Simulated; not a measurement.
Consider Cu$_{3}$Ni.

Input file:

```
crystal:
  lattice:
    - [2.5774932166, 0.0, 0.0]
    - [0.0, 3.6017011851, 0.0]
    - [0.0, 0.0, 5.1576262724]
  atoms:
    - { symbol: Cu, position: [0.5, 0.5, 0.2461757457] }
    - { symbol: Cu, position: [0.0, 0.0, 0.5] }
    - { symbol: Cu, position: [0.5, 0.5, 0.7538242543] }
    - { symbol: Ni, position: [0.0, 0.0, 0.0] }
basis:
  ecutwfc: 420
kpoints:
  mp_grid: { grid: [18, 14, 10] }
hamiltonian:
  xc: pbe
scf:
  occupations: { method: gaussian, width: 0.1 }
output:
  forces: true
  stress: true
  eigenvalues: true
  write_density: true
  write_potential: true
  elf: true
  volumetric_format: npy
relax:
  adjacent_minimum: "off"
  f_tol: 0.01
  max_steps: 30
  cell: { stress_tol: 0.1, fix: [volume] }
```

Run with:

```sh
dft run input.yaml --threads 1 --pin off --max-ram 2560MiB --backend cpu --events-out ev --progress --plain --runs-dir out
```

Below, planes, directions and counts refer to the conventional cell (a = 2.58 Å, b = 3.60 Å, c = 5.16 Å, α = 90.00°, β = 90.00°, γ = 90.00°).

The fields are those of the relaxed geometry.

Space group Pmmm; a structure generated by program, which may or may not match a known phase; changed on purpose from its base cell (volume × 1.03, shape and atoms relaxed); computed pressure about −4 GPa in this cell; computed without spin polarisation.

All numbers below come from an electronic-structure code, DFT PBE, scalar-relativistic, plane waves, PAW.

> What can the converged valence pseudo-density and electron localisation function tell about the bonding?

Cu–Ni (2.58 Å): ρ is about 0.26 e/Å³ halfway; the ELF is about 0.25 at the midpoint (no shared electron pair shows on this line).

> Does the calculation make it a metal, or give it a gap?

It has no gap at the Fermi level in this calculation.

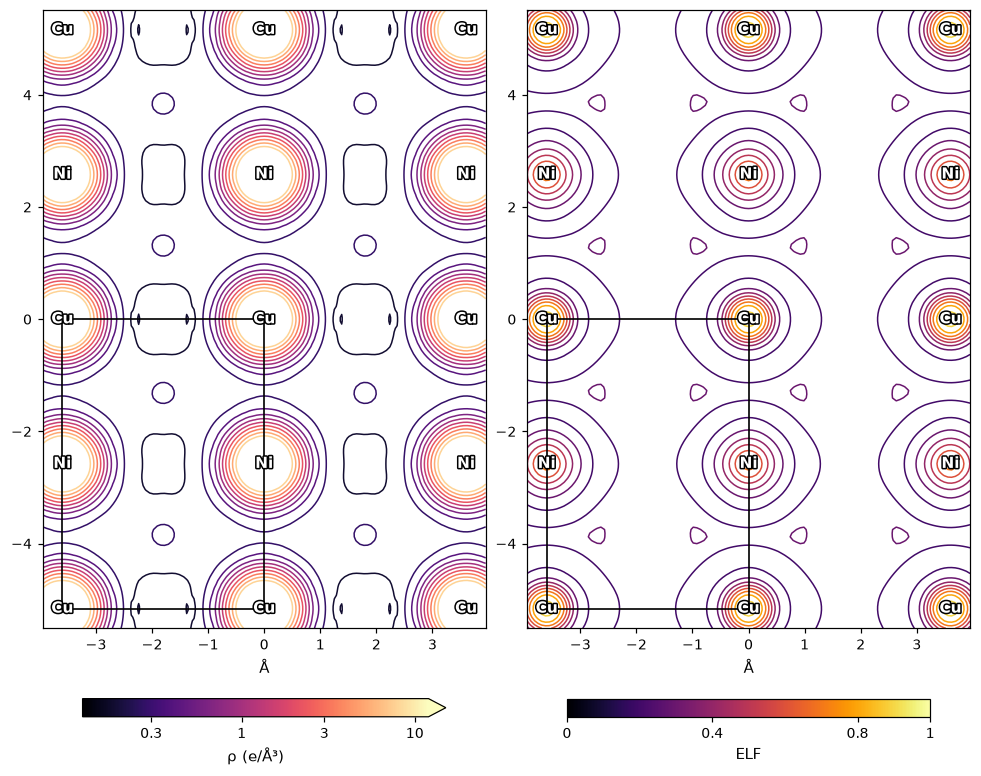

Computed valence pseudo-density and electron localisation function on the (100) plane of the conventional cell, in this order. 

The PBE fixed-volume relaxation behind this (4 atoms in its input) took 1.7 min on one thread of AMD EPYC 9R45 (Zen 5), with a peak memory of 1 GiB. The host was shared, so the time is rough. The program was a development build.
